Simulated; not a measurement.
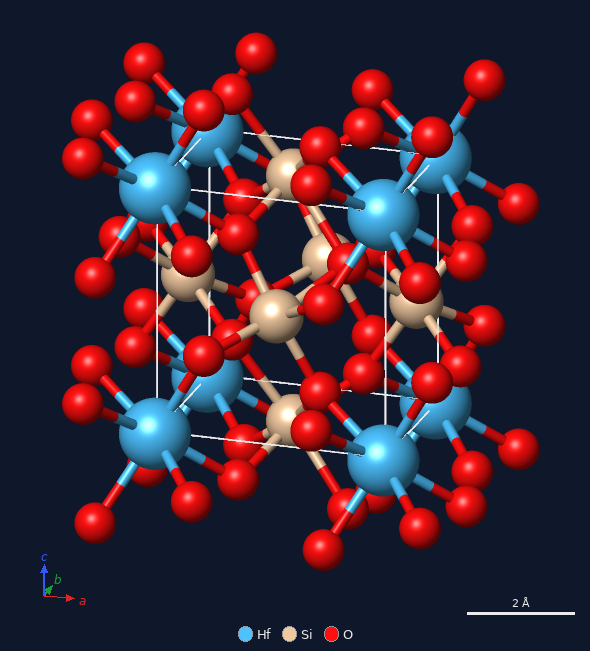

Crystal structure, ball-and-stick style, seen slightly off an axis. One conventional unit cell is framed, with atoms on its boundary repeated. Neighbours across the faces are drawn wherever a bond reaches them.

HfSi3O8, space group P2 (No. 3), a = 4.367 Å, b = 5.097 Å, c = 4.703 Å, α = 90.00°, β = 94.32°, γ = 90.00°. Origin of the cell: a structure type filled with these elements by a generator (whether the compound takes this form wasn't checked). Earlier steps of the study may have refined or changed the cell and positions. It was run through an electronic-structure code as a DFT input.

This one geometry was computed with an electronic-structure code (DFT, plane waves, PAW) at five levels of theory: PBE0, HSE06, PBE with spin-orbit coupling, r2SCAN and PBE. It was relaxed beforehand with r2SCAN.

> Which level gives the highest pressure at this volume, and what does that say about its equilibrium volume?

Highest: PBE with spin-orbit coupling (8.2 GPa) and PBE (8.4 GPa), which points to the largest equilibrium volume. Lowest, with the smallest volume: PBE0 (-1.3 GPa) and HSE06 (-1.3 GPa). Levels within 0.5 GPa of each other can't be told apart.

> How does the band gap change with the level of theory?

PBE with spin-orbit coupling: a gap of 4.73 eV, indirect; PBE: a gap of 4.85 eV, indirect; r2SCAN: a gap of 5.42 eV, indirect; HSE06: a gap of 6.61 eV, indirect; PBE0: a gap of 7.38 eV, indirect.

> Collect the results in a table.

| level | cutoff (eV) | k-mesh of the run's cell | gap (eV) | pressure (GPa) |
| --- | --- | --- | --- | --- |
| PBE0 | 420 | 4×4×4 | 7.38 | -1.3 |
| HSE06 | 420 | 4×4×4 | 6.61 | -1.3 |
| PBE with spin-orbit coupling | 420 | 6×6×6 | 4.73 | 8.2 |
| r2SCAN | 500 | 6×6×6 | 5.42 | 0.0 |
| PBE | 420 | 6×6×6 | 4.85 | 8.4 |

Gaps are taken on the k-mesh, the band path or extra points of each run.

Timing: 5 timed runs behind this (inputs of 12 atoms) needed 30 s to 3.9 min of wall time each (median 96 s), on one NVIDIA H100 GPU, with 2 threads of AMD EPYC 7R13 (Zen 3). Of these: PBE band structure, 30 s; r2SCAN single point, 51 s; PBE0 single point, 96 s; HSE06 single point, 3.9 min. The times give a sense of scale, and aren't a controlled comparison. The hosts were shared, so the times are rough. The program was a development build.
